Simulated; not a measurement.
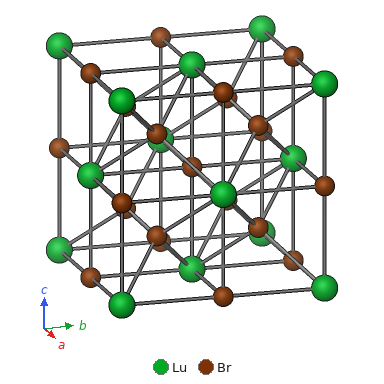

System: LuBr₃, space group Fm-3m (No. 225) (cell built by us, not taken from a database). The picture shows the conventional cell.

Starting cell:
```
CELL_PARAMETERS angstrom
0.00000 3.59236 3.59236
3.59236 0.00000 3.59236
3.59236 3.59236 0.00000
ATOMIC_POSITIONS crystal
Lu 0.00000 0.00000 0.00000
Br 0.50000 0.50000 0.50000
Br 0.25000 0.25000 0.25000
Br 0.75000 0.75000 0.75000
```

Method: plane-wave density functional theory, PAW datasets, Gaussian smearing 0.05 eV: equation of state, the given cell scaled in volume with shape and atoms relaxed at each volume (as far as symmetry leaves them free); third-order Birch-Murnaghan fit. Level: PBEsol, no spin polarisation.

```csv
setting,value
PAW set,soft_2
wave cutoff,420 eV
k mesh,8×8×8
```

V(given) is 23.18 Å³/atom.

What does the calculation give for the energy above the given cell, pressure and gap on the k mesh against V/V(given)? The V/V(given) takes the values 0.96, 0.98, 1.00, 1.02, 1.04.

A third-order Birch–Murnaghan fit gives V0 = 23.16 Å³/atom, B0 = 61.9 GPa and B′ = 4.5. The energy above the given cell is 7.35 meV/atom at V/V(given) 0.96 and 6.98 meV/atom at 1.04; the lowest computed point is at V/V(given) 1.00 (0.00 meV/atom), and no other minimum shows. The pressure falls from 2.699 GPa at V/V(given) 0.96 to −2.275 GPa at 1.04, and changes sign near 1.00. The gap on the k mesh stays open and runs from 1.580 eV at V/V(given) 0.96 to 1.712 eV at 1.04.

```tsv
V/V(given)	energy above the given cell (meV/atom)	pressure (GPa)	gap on the k mesh (eV)
0.96	7.35	2.699	1.580
0.98	1.68	1.244	1.620
1.00	0.00	-0.059	1.655
1.02	1.89	-1.227	1.686
1.04	6.98	-2.275	1.712
```

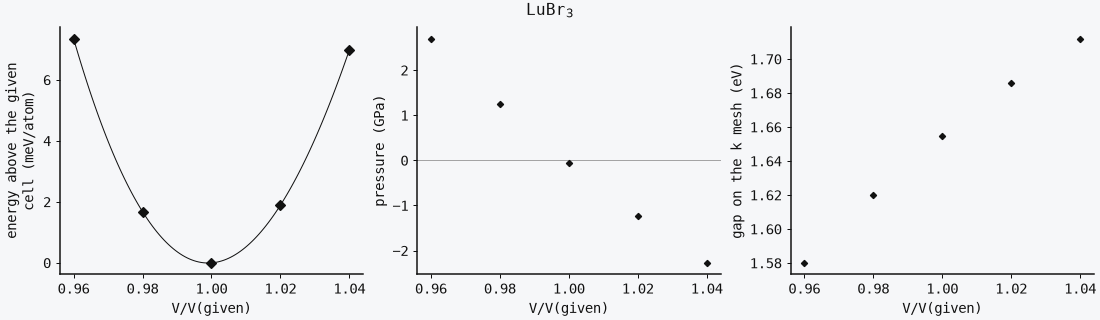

Cost: 5 of the runs behind this (PBEsol single point; inputs of 4 atoms) took 2.9 to 13 s of wall time each (median 3.1 s), on 4 threads of Arm Neoverse N1. Launch command: `dft run input.yaml --threads 4 --pin off --max-ram 4096MiB --backend cpu --events-out ev --progress --plain --runs-dir out`. The hosts were shared, so the times are rough. The program was a development build.
